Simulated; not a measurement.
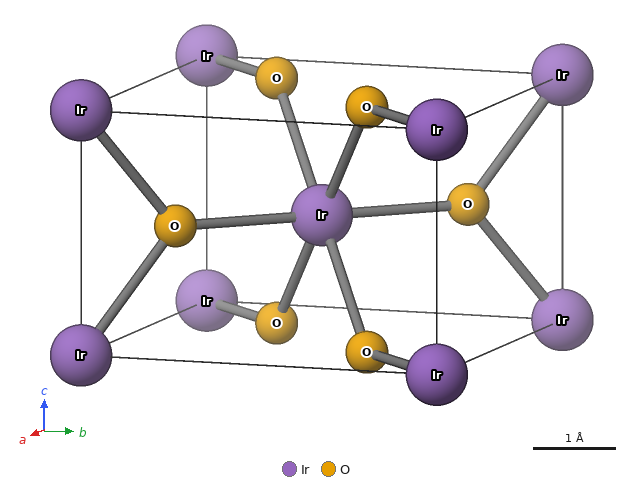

Crystal structure, ball-and-stick style, seen slightly off an axis. Thin lines show the simulation cell, with boundary atoms drawn in all their periodic places.

```yaml
crystal:
  lattice:
    - [4.65526, 0.00000, 0.00000]
    - [0.00000, 4.65526, 0.00000]
    - [0.00000, 0.00000, 3.06014]
  atoms:
    - { symbol: Ir, position: [0.00000, 0.00000, 0.00000] }
    - { symbol: Ir, position: [0.50000, 0.50000, 0.50000] }
    - { symbol: O, position: [0.30400, 0.30400, 0.00000] }
    - { symbol: O, position: [0.69600, 0.69600, 0.00000] }
    - { symbol: O, position: [0.80400, 0.19600, 0.50000] }
    - { symbol: O, position: [0.19600, 0.80400, 0.50000] }
```

The calculation used DFT, PAW plane waves, r2SCAN, with a basis cut at 500 eV, a 5×5×8 k-point grid, Fermi-Dirac smearing of 0.1 eV, collinear spins.

### How are the electrons shared out in a Bader analysis?

Ir +1.84 e; O -0.92 e.

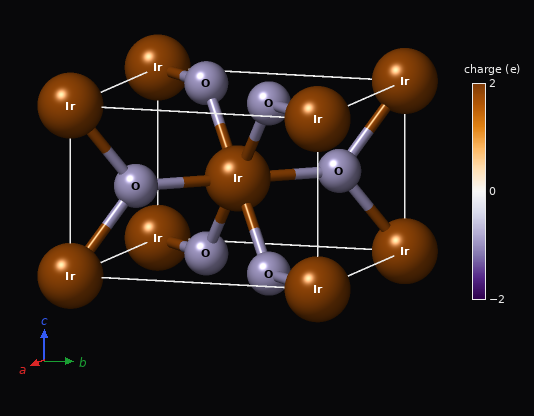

The atoms coloured by those charges.

Origin: a generated cell, made by putting these elements into a known structure type (the compound may or may not exist in this form); unrelaxed. It was run through an electronic-structure code as a DFT input.

At this level of theory the cell isn't at rest (stretched, at -8 GPa), so its distances can differ from those at equilibrium, the more so the softer the solid.

The run behind this (6 atoms in its input) took 68 s on one thread (processor not recorded). The program was a development build.
